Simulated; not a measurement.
## LaO: band-structure calculation

- system: LaO (Fm-3m, 2 atoms in the cell)
- method: DFT LDA, scalar-relativistic, plane waves, PAW, no spin polarisation

The structure was made by a generator, so it may or may not be a known phase.

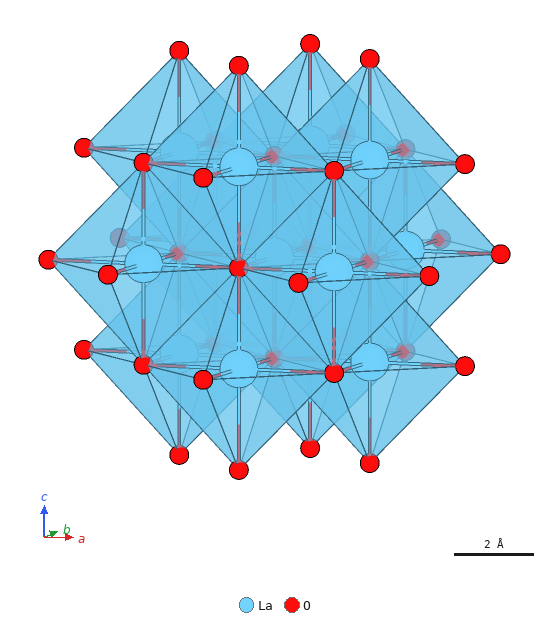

Fig. 1: The structure (polyhedral view of the cell 4 times as large as that of the calculation, set on its symmetry axes, seen slightly off an axis; polyhedra are completed across the faces of the cell). An atom can appear more than once, as a periodic image.

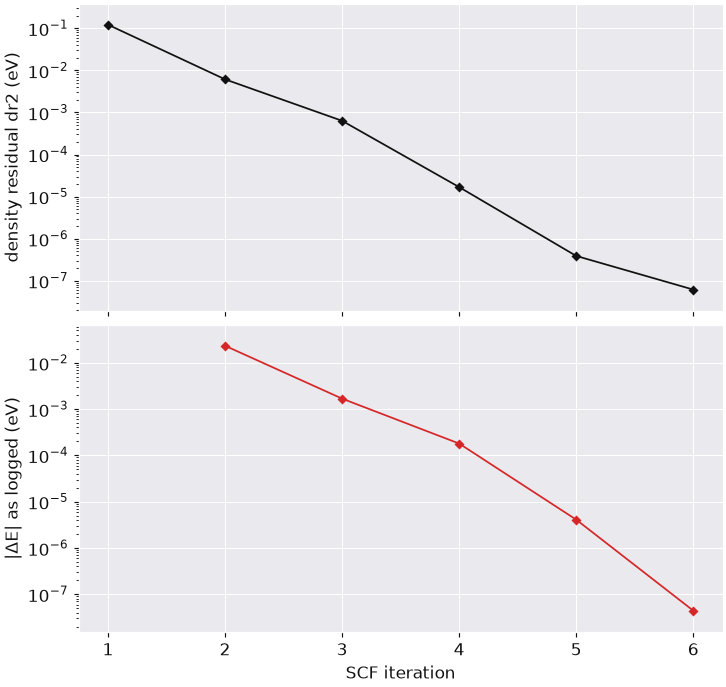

Fig. 2: Convergence of the self-consistent field: density residual dr2 and size of the energy change against the SCF iteration. The residual falls at every step.

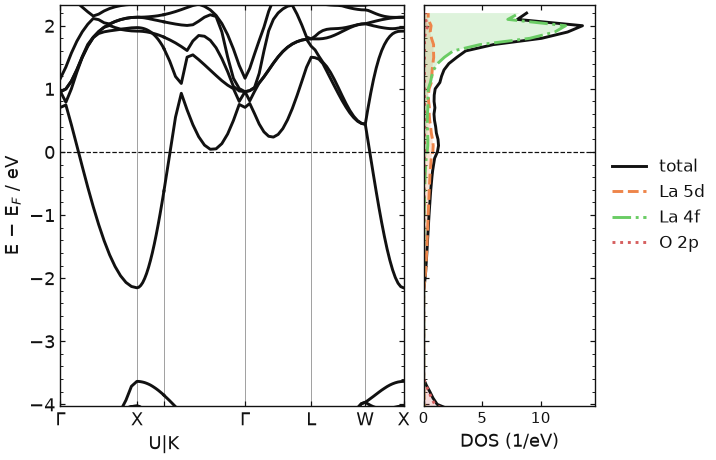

Fig. 3: Band structure along Γ–X–U|K–Γ–L–W–X and density of states (projected on Löwdin-orthogonalised atomic shells), with energies from the Fermi level. Bands cross the Fermi level: a metal at this level of theory.

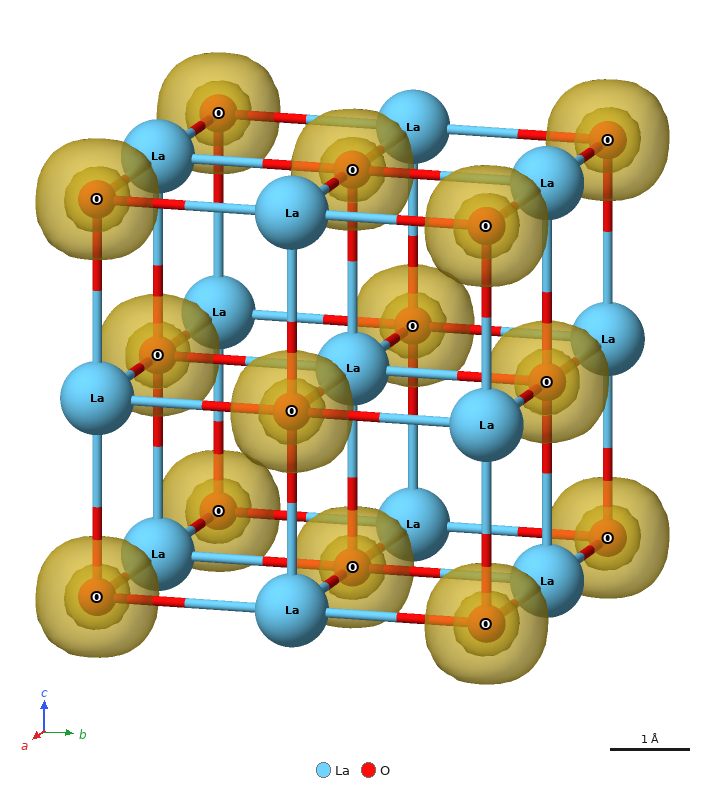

Fig. 4: Isosurface of the ELF at 0.75 (yellow), seen slightly off an axis. Core shells and regions of very low density are left out. Sticks mark near contacts. The outline is the cell set on symmetry axes. Values along some short contacts: La–O (2.58 Å): the ELF is about 0.15 at the midpoint; no shared pair; the contact is polar. In a PAW calculation such maps are meaningful between the atoms, not at the nuclei.

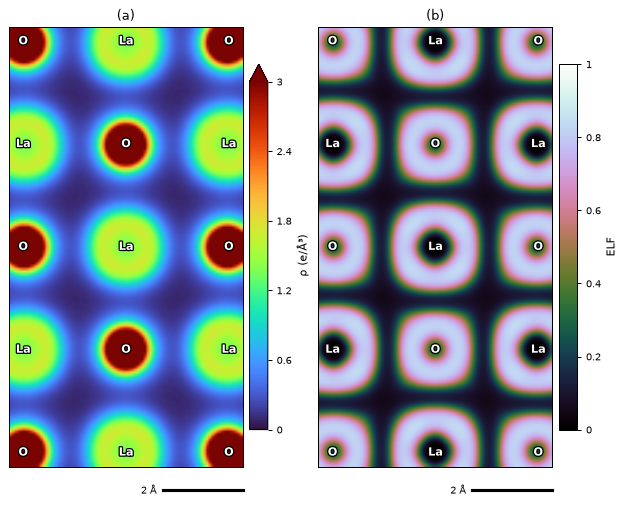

Fig. 5: (a) valence charge density (pseudo); (b) ELF on the (100) plane of the conventional cell. Atoms in the plane: La and O. La–O (2.58 Å): the density is about 0.32 e/Å³ at the midpoint; the ELF is about 0.15 at the midpoint (no shared pair; the contact is polar). Away from the nuclei the density in this plane falls to 0.09 e/Å³ at its lowest. The strong features right at La lie inside the PAW spheres (semicore, d or f shells) and say nothing about bonding.

These pictures come from the run below.

### Input
```yaml
crystal:
  lattice:
    - [0.0, 2.5814863182, 2.5814863182]
    - [2.5814863182, 0.0, 2.5814863182]
    - [2.5814863182, 2.5814863182, 0.0]
  atoms:
    - { symbol: La, position: [0.5, 0.5, 0.5] }
    - { symbol: O, position: [0.0, 0.0, 0.0] }
basis:
  ecutwfc: 420
kpoints:
  mp_grid: { grid: [18, 18, 18] }
  band_path:
    path:
      - [[0.0, 0.0, 0.0], [0.5, 0.0, 0.5], [0.625, 0.25, 0.625]]
      - [[0.375, 0.375, 0.75], [0.0, 0.0, 0.0], [0.5, 0.5, 0.5], [0.5, 0.25, 0.75], [0.5, 0.0, 0.5]]
    npoints: 14
hamiltonian:
  xc: lda
scf:
  occupations: { method: gaussian, width: 0.1 }
  n_extra_bands: 6
output:
  forces: true
  stress: true
  eigenvalues: true
  populations: true
  dos: { projected: true, de: 0.02, nscf_kmesh: { grid: [22, 22, 22] } }
  bader: true
  write_density: true
  write_potential: true
  elf: true
  volumetric_format: npy
```

Run as:
```bash
dft run input.yaml --threads 1 --pin off --max-ram 2560MiB --backend cpu --events-out ev --progress --plain --runs-dir out
```

### What the program printed
```
La: projections on atomic orbitals take those of the free atom [Kr 4d10] 4f0 5s2 5p6 5d1 6s2, of charge +0.00 (hamiltonian.pseudopotentials.projection_atoms); the dataset's partial waves leave at most 1.9e-5 of an orbital's norm unspanned inside its sphere
scf.n_extra_bands = 6 over 9 filled bands (N_el = 17.0): the run solves 15 bands
Engine: dft, x86_64-unknown-linux-gnu
Pseudopotentials: kind: paw
Pseudopotential: La, paw, valence charge 11, recommended cutoff 420 eV (normal), La.paw
Pseudopotential: O, paw, valence charge 6, recommended cutoff 420 eV (normal), O.paw
Functional definition: SPW92
  exchange = slater_x
  correlation = pw_c
Crystal: 2 atoms, lattice volume = 34.406 Å³
Basis set: ecut = 420 eV, 645 PW (Γ)
Bands: 15, of which v1, the nominal top of the filled ones, is band 9 counted from 1 (8 counted from 0)
Symmetry: 48 space group operations
Space group: Fm-3m (ITA 225), of the structure as read, at distance tolerance 3.3e-5 Å
k-points: 195 of 5832
Non-local potential: La, projectors of the file, l = 0: 3, l = 1: 2, l = 2: 2, l = 3: 3
Non-local potential: O, projectors of the file, l = 0: 2, l = 1: 2, l = 2: 1
PAW form: soft (Blöchl's): semilocal exchange-correlation on the pseudo side does not see the compensation charge
PAW frozen core: La, regenerated for the run's functional, and the local potential with it (the file was generated under x = pbe(κ = 0.804, μ = 0.2195149727645171), c = pbe(β = 0.06672455060314922))
PAW frozen core: O, regenerated for the run's functional, and the local potential with it (the file was generated under x = pbe(κ = 0.804, μ = 0.2195149727645171), c = pbe(β = 0.06672455060314922))
PAW one-centre angular grid: La, 590 points (default); XC on 64 Gauss nodes
PAW one-centre angular grid: O, 110 points (default); XC on 64 Gauss nodes
Initial density: superposition of atomic densities (neutral atoms: chi_scale 0, normalization atom), corrected by the library's trained network
Initial wavefunctions: pseudopotential atomic-orbital guess
Functional: x = slater, c = lda
SCF iter   1: F=—  HF=-6634.865091 eV  |F-HF|=—  |Δ(HF+E_count)|=         —  Δρ=1.85e-2  dr2=1.22e-1  ethr=1.77e-3  ⟨swp⟩=5.0  Hψ=12242  notcnv=0
preconditioner: auto → none  [metal: Δε(μ)=0.038 eV  Ē_g=12.859 eV  σ=0.100 eV  W_gap=0.21  n_scr=8 (ndim 8)  ℏωp=24.5 eV  f_vac=0.000  D(μ)=1.08/eV (n_scr^D=8)  sad-step TF]
SCF iter   2: F=—  HF=-6634.841764 eV  |F-HF|=—  |Δ(HF+E_count)|=   2.33e-2  Δρ=6.35e-3  dr2=6.13e-3  ethr=7.20e-4  ⟨swp⟩=2.4  Hψ=6279  notcnv=0  defer=346
SCF iter   3: F=—  HF=-6634.840089 eV  |F-HF|=—  |Δ(HF+E_count)|=   1.68e-3  Δρ=2.00e-3  dr2=6.33e-4  ethr=3.61e-5  ⟨swp⟩=2.0  Hψ=4043  notcnv=0  defer=346
SCF iter   4: F=—  HF=-6634.839909 eV  |F-HF|=—  |Δ(HF+E_count)|=   1.80e-4  Δρ=2.33e-4  dr2=1.68e-5  ethr=3.72e-6  ⟨swp⟩=2.0  Hψ=4046  notcnv=0  defer=346
SCF iter   5: F=—  HF=-6634.839905 eV  |F-HF|=—  |Δ(HF+E_count)|=   4.09e-6  Δρ=5.41e-5  dr2=3.88e-7  ethr=9.89e-8  ⟨swp⟩=2.7  Hψ=4187  notcnv=0  defer=346
SCF iter   6: F=-6634.839905 eV  HF=-6634.839905 eV  |F-HF|=5.61e-8  |Δ(HF+E_count)|=   4.43e-8  Δρ=1.35e-5  dr2=6.15e-8  ethr=5.88e-10  ⟨swp⟩=12.1  Hψ=20326  notcnv=0
SCF 1 converged in 6 iterations: F = -6634.839905 eV  dr2 = 6.15e-8
  greatest PAW one-centre occupation: 0.971 electrons in one spin orbital (limit 2), on the La atom at site 0 (counted from 0), in its partial waves of l = 0
NSCF: frozen V_eff on 86 k-points
NSCF: frozen V_eff on 328 k-points
SCF converged after 6 iterations
Free energy (F): -6634.839905 eV
Harris-Foulkes:  -6634.839905 eV  (|F-HF|=5.61e-8)
Internal energy: -6634.834576 eV  (E = F + TS)
E sigma→0 (E₀):  -6634.837240 eV
Entropy (-TS):   -0.005329 eV (-2.665 meV/atom)
Fermi energy:    14.348532 eV
--- Per-component energies (eV) ---
  E_band       = 11.955092
  E_kinetic    = 367.879558
  E_local      = -530.978096  (includes V_loc(G=0)·N_el)
  E_nonlocal   = 150.220319
  E_hartree    = 185.834520
  E_xc         = -212.248114
  E_vxc        = -242.492376  (∫ρ·V_xc dr)
  E_paw        = -5391.570107  (= ΣΔE_a)
  E_vpaw       = -104.341205  (= ΣTr[D̂ρ^β])
  E_aug_tail   = 0.002455  (compensation charges beyond the density's cutoff)
  E_ewald      = -1204.394748
  E_core_change = 0.419638  (= ΣΔE_core)
  E_smearing   = -0.005329  (= −TS)
  E_closure    = 0.000000  (closes the sum)
  Σ components = -6634.839905   (vs F -6634.839905, Δ=0.00e0)
--- Forces (eV/Å), atoms counted from 1 ---
  atom   1  La     0.00000000    -0.00000000    -0.00000000
  atom   2  O     -0.00000000    -0.00000000     0.00000000
  max |Σ_I F_I| component: 9.01e-30 eV/Å
--- Stress (GPa, compression-positive) ---
       -8.247428       0.000000      -0.000000
        0.000000      -8.247428       0.000000
       -0.000000       0.000000      -8.247428
  P = ⅓ Tr σ = -8.2474 GPa (-82.474 kbar)
--- Band table (eV; the first three rows and the last of 195) ---
  k-point 0: bands = ["-18.6408", "-4.3376", "-1.4401", "-1.4401", "-1.4401", "9.9558", "9.9558", "9.9558", "15.0543", "15.3028", "15.3028", "15.3028", "15.5152", "16.8679", "16.8679"]
  k-point 1: bands = ["-18.6310", "-4.4014", "-1.4447", "-1.4447", "-1.4089", "9.8764", "9.9071", "9.9071", "15.0420", "15.2088", "15.3422", "15.3422", "15.7972", "16.8676", "16.8676"]
  k-point 2: bands = ["-18.6026", "-4.5771", "-1.4578", "-1.4578", "-1.3268", "9.6655", "9.7717", "9.7717", "14.7733", "15.4523", "15.4523", "15.6308", "16.1388", "16.8413", "16.8413"]
  k-point 194: bands = ["-18.1962", "-5.1565", "-2.8709", "-2.6784", "-1.1985", "8.8923", "10.3410", "10.4291", "14.3712", "15.1783", "16.3622", "16.3969", "16.5812", "16.6850", "16.6947"]
--- Löwdin populations: 2 sites ---
  site symbol       q [e]
     0     La     10.4678
     1      O      6.4945
  spilling = 0.002219 (of n_electrons = 17.000000)
--- Bader charges: 2 sites ---
  site symbol  charge [e]  shift [e]
     0     La      1.4320     0.0000
     1      O     -1.4320     0.0000
  estimated error of the sums over rays = 3.0e-4 e
```

### File bader_charges.tsv
```
# site	symbol	x_ang	y_ang	z_ang	partial_charge_e	electrons	volume_ang3	relative_density_drop	shared_charge_e	partial_wave_shift_e
# quadrature_error_electrons = 3.0e-4
0	La	2.5815	2.5815	2.5815	1.43199	55.56801	21.24	-	1.43199	0.00000
1	O	0.0000	0.0000	0.0000	-1.43199	9.43199	13.16	-	-1.43199	0.00000
```

### File populations.tsv
```
# site	symbol	l	j	q
# orbitals = lowdin
# n_electrons = 17.000000
# spilling = 0.002219
# projection_atom_La: [Kr 4d10] 4f0 5s2 5p6 5d1 6s2
0	La	0_5S	-	1.874438
0	La	0_6S	-	0.340086
0	La	1_5P	-	5.888395
0	La	2_5D	-	2.061818
0	La	3_4F	-	0.303088
1	O	0_2S	-	1.693929
1	O	1_2P	-	4.800522
```

### Summary

```csv
quantity,value
outcome,converged
space group (tolerance 0.01 Å),Fm-3m (225)
electrons treated,17
free energy,−6634.8399 eV
Fermi energy,14.349 eV
gap on the k-point mesh,none (metallic)
pressure,−8.25 GPa
largest force (length of the vector),under 0.001 eV/Å
hardware,"1 thread of Intel Xeon @ 2.50GHz (Skylake/Cascade Lake), 189 GiB of memory available, shared host"
wall time,40 s
peak memory,0.41 GiB
```

### Notes

The cell holds an odd number of electrons but the run has no spin polarisation. The cell is under a tension of 8.2 GPa at this level, so it is not at its volume of zero pressure.
